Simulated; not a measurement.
```cif
data_structure
_symmetry_space_group_name_H-M 'P 1'
_symmetry_Int_Tables_number 1
_cell_length_a 4.0772
_cell_length_b 4.0772
_cell_length_c 19.9740
_cell_angle_alpha 90.000
_cell_angle_beta 90.000
_cell_angle_gamma 120.000
_cell_volume 287.55
loop_
_atom_site_label
_atom_site_type_symbol
_atom_site_fract_x
_atom_site_fract_y
_atom_site_fract_z
_atom_site_occupancy
Ce1 Ce 0.33333 0.66667 0.16667 1
Ce2 Ce 0.00000 0.00000 0.50000 1
Ce3 Ce 0.66667 0.33333 0.83333 1
S1 S 0.00000 0.00000 0.25000 1
S2 S 0.66667 0.33333 0.58333 1
S3 S 0.33333 0.66667 0.91667 1
Ce4 Ce 0.00000 0.00000 0.00000 1
Ce5 Ce 0.66667 0.33333 0.33333 1
Ce6 Ce 0.33333 0.66667 0.66667 1
S4 S 0.66667 0.33333 0.08333 1
S5 S 0.33333 0.66667 0.41667 1
S6 S 0.00000 0.00000 0.75000 1
```

Space group Fm-3m (the run itself found R-3m); started from the rocksalt prototype; computed pressure about 3 GPa in this cell; the SCF solution may not be the lowest one; Hubbard U of 5 eV on Ce f only; spin-polarised.

Method: DFT PBE+U, scalar-relativistic, plane waves, PAW.

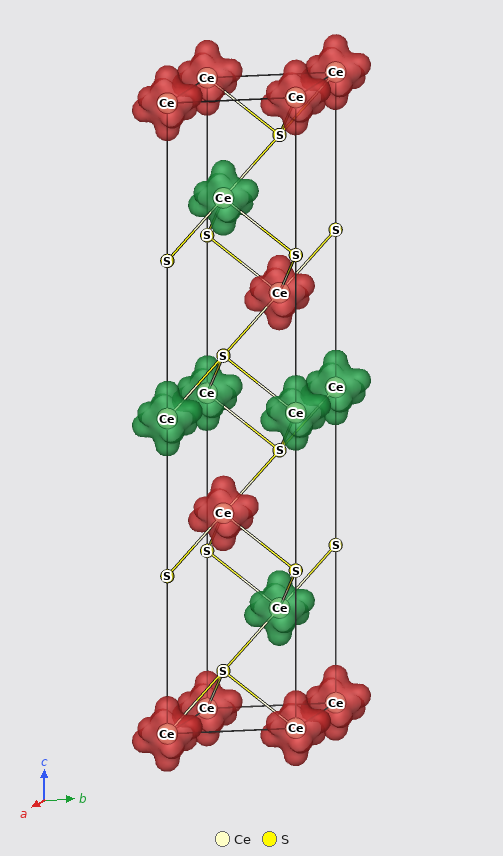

CeS. Isosurfaces of the spin density at +0.06 (green) and −0.06 e/Å³ (red), seen slightly off an axis. Sticks mark near contacts.

In a PAW calculation such maps are meaningful between the atoms, not at the nuclei.

### Where is the spin, and how is it ordered?

The largest spin moments sit on Ce: +1.0 μB (×3) and −1.0 μB (×3) in one cell of 12 atoms: antiferromagnetic in this solution, which needn't be the ground state, with some nearest magnetic neighbours parallel and some opposed. The cell of the calculation (4 atoms) carries 0.0 μB of net spin moment.

The PBE+U single point behind this (4 atoms in its input) needed 4.2 s of wall time on 4 threads of Arm Neoverse V2, with a peak memory of 0.64 GiB. The command was `dft run input.yaml --threads 4 --pin off --max-ram 9216MiB --backend cpu --events-out ev --progress --plain --runs-dir out`. The host was shared, and the program was a development build.
